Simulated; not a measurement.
GePt$_{2}$

Input

```
crystal:
  lattice:
    - [3.4824840442, 0.0, 0.0]
    - [0.0, 3.4824840442, 0.0]
    - [0.0, 0.0, 4.8035278874]
  atoms:
    - { symbol: Ge, position: [0.0, 0.0, 0.0] }
    - { symbol: Pt, position: [0.0, 0.0, 0.5] }
    - { symbol: Pt, position: [0.5, 0.5, 0.0] }
basis:
  ecutwfc: 420
kpoints:
  mp_grid: { grid: [14, 14, 10] }
hamiltonian:
  xc: pbe
scf:
  occupations: { method: gaussian, width: 0.1 }
output:
  forces: true
  stress: true
  eigenvalues: true
  write_density: true
  write_potential: true
  elf: true
  volumetric_format: npy
relax:
  adjacent_minimum: "off"
  f_tol: 0.01
  max_steps: 80
  cell: { stress_tol: 0.05 }
```

Command:

```sh
dft run input.yaml --threads 1 --pin off --max-ram 2560MiB --backend cpu --events-out ev --progress --plain --runs-dir out
```

Below, planes, directions and counts refer to the conventional cell (a = 3.48 Å, b = 3.48 Å, c = 4.81 Å, α = 90.00°, β = 90.00°, γ = 90.00°).

The fields are those of the relaxed geometry.

Space group P4/mmm; a structure generated by program, which may or may not match a known phase.

Theory: DFT PBE, scalar-relativistic, plane waves, PAW.

> Predict the valence pseudo-density and electron localisation function between the atoms.

Ge–Pt (2.40 Å): ρ at the midpoint is about 0.58 e/Å³; the ELF is about 0.40 at the midpoint.

> Metal or insulator at this level of theory?

It has no gap at the Fermi level in this calculation.

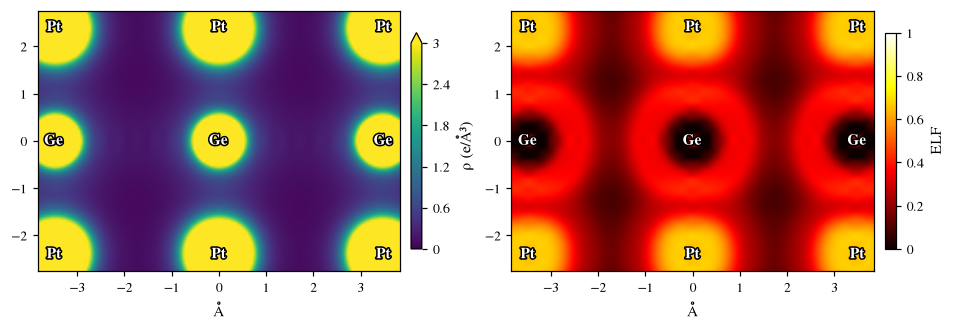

Computed valence pseudo-density and electron localisation function on the (010) plane of the conventional cell, in this order. 

In a PAW calculation such maps are meaningful between the atoms, not at the nuclei.

The PBE cell relaxation behind this (3 atoms in its input) took 79 s of wall time on one thread of Intel Xeon at 2.7 GHz, with a peak memory of 0.59 GiB. The host was shared with other jobs. The program was a development build.
